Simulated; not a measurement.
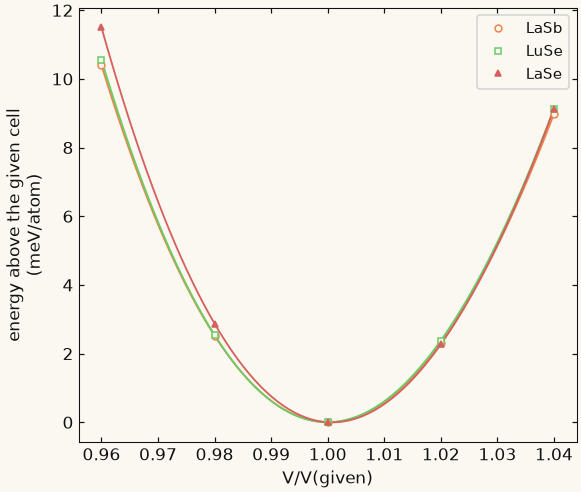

The plot gives the computed energy above the given cell against V/V(given), with one curve for each compound, for LaSb, LaSe and LuSe (all in space group Fm-3m (No. 225)).

Method: plane-wave density functional theory, PAW datasets, Gaussian smearing 0.05 eV: equation of state, the given zero-pressure cell scaled in volume with shape and atoms relaxed (as far as symmetry leaves them free). Level: PBE with D4, no spin polarisation.

```json
{"setting": "exact exchange fraction", "value": "0"}
{"setting": "fraction rule", "value": "fixed"}
{"setting": "exchange screening", "value": "0 1/Å"}
{"setting": "wave cutoff", "value": "420 eV"}
```

Settings that differ: LaSb: k mesh 6×6×6; LuSe: k mesh 8×8×8; LaSe: k mesh 6×6×6; V(given) differs: LaSb 33.96 Å³/atom, LuSe 21.79 Å³/atom, LaSe 27.54 Å³/atom.

The numbers behind the figure:

LaSb:
| V/V(given) | energy above the given cell (meV/atom) |
| --- | --- |
| 0.96 | 10.40 |
| 0.98 | 2.52 |
| 1.00 | 0.00 |
| 1.02 | 2.32 |
| 1.04 | 8.98 |

LuSe:
| V/V(given) | energy above the given cell (meV/atom) |
| --- | --- |
| 0.96 | 10.56 |
| 0.98 | 2.54 |
| 1.00 | 0.00 |
| 1.02 | 2.38 |
| 1.04 | 9.13 |

LaSe:
| V/V(given) | energy above the given cell (meV/atom) |
| --- | --- |
| 0.96 | 11.50 |
| 0.98 | 2.87 |
| 1.00 | 0.00 |
| 1.02 | 2.27 |
| 1.04 | 9.13 |

Keep in mind: no spin-orbit coupling, which matters for these elements.

Time and hardware: 15 of the runs behind this (inputs of 2 atoms) took 0.37 to 0.99 s of wall time each (median 0.61 s), on 4 threads of Arm Neoverse V1 or Intel Xeon Platinum 8488C (Sapphire Rapids). Launch command: `dft run input.yaml --threads 4 --pin off --max-ram 6144MiB --backend cpu --events-out ev --progress --plain --runs-dir out`. The hosts were shared, and the program was a development build.
